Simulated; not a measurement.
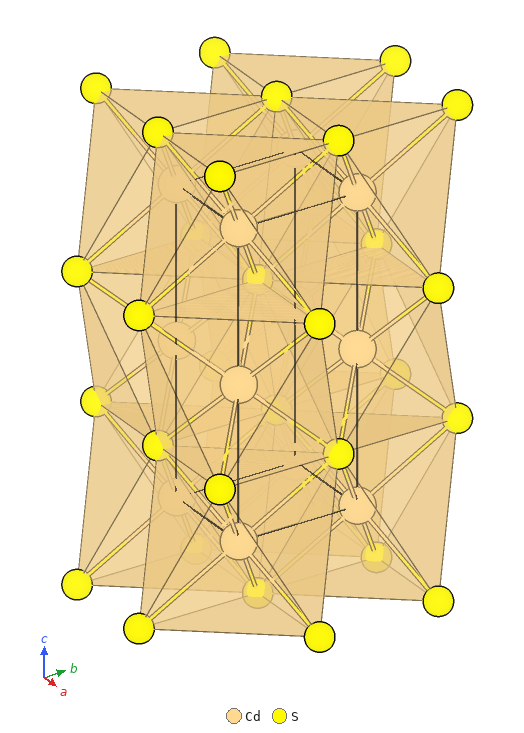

Shown here is a polyhedral view of the crystal, taken slightly off an axis. Thin lines show the conventional unit cell, with boundary atoms drawn in all their periodic places. Some neighbours outside the box are added.

CdS, nickel arsenide (NiAs) type, space group P6_3/mmc (No. 194), a = 3.654 Å, b = 3.654 Å, c = 6.445 Å, α = 90.00°, β = 90.00°, γ = 120.00°. Origin of the cell: a structure type filled with these elements by a generator (whether the compound takes this form wasn't checked). The cell was then strained or its atoms displaced on purpose. A calculation with the program used it as input.

This one geometry was computed with an electronic-structure code (DFT, plane waves, PAW) at three levels of theory: PBE, r2SCAN and HSE06. It was relaxed with r2SCAN and then strained.

Which level gives the highest pressure at this volume, and what does that say about its equilibrium volume?

Answer. Highest: PBE (11.3 GPa), which points to the largest equilibrium volume. Lowest, with the smallest volume: r2SCAN (9.8 GPa) and HSE06 (9.6 GPa). Levels within 0.5 GPa of each other can't be told apart.

How does the band gap change with the level of theory?

Answer. PBE: a gap of 0.69 eV, indirect; r2SCAN: a gap of 1.16 eV, indirect; HSE06: a gap of 1.74 eV, indirect.

Collect the results in a table.

Answer.
| level | cutoff (eV) | k-mesh of the run's cell | gap (eV) | pressure (GPa) |
| --- | --- | --- | --- | --- |
| PBE | 420 | 12×12×4 | 0.69 | 11.3 |
| r2SCAN | 500 | 12×12×4 | 1.16 | 9.8 |
| HSE06 | 420 | 6×6×4 | 1.74 | 9.6 |

Gaps are taken on the k-mesh, the band path or extra points of each run.

Wall-clock times with 4 atoms in the input: PBE single point, 1.2 s; r2SCAN single point, 2.5 s; HSE06 single point, 40 s. They ran on 4 threads (processor not recorded). Launch command: `dft run input.yaml --threads 4 --pin off --max-ram 3686MiB --backend cpu --events-out ev --progress --plain --runs-dir out`. Each time covers all that its run computed. The program was a development build.
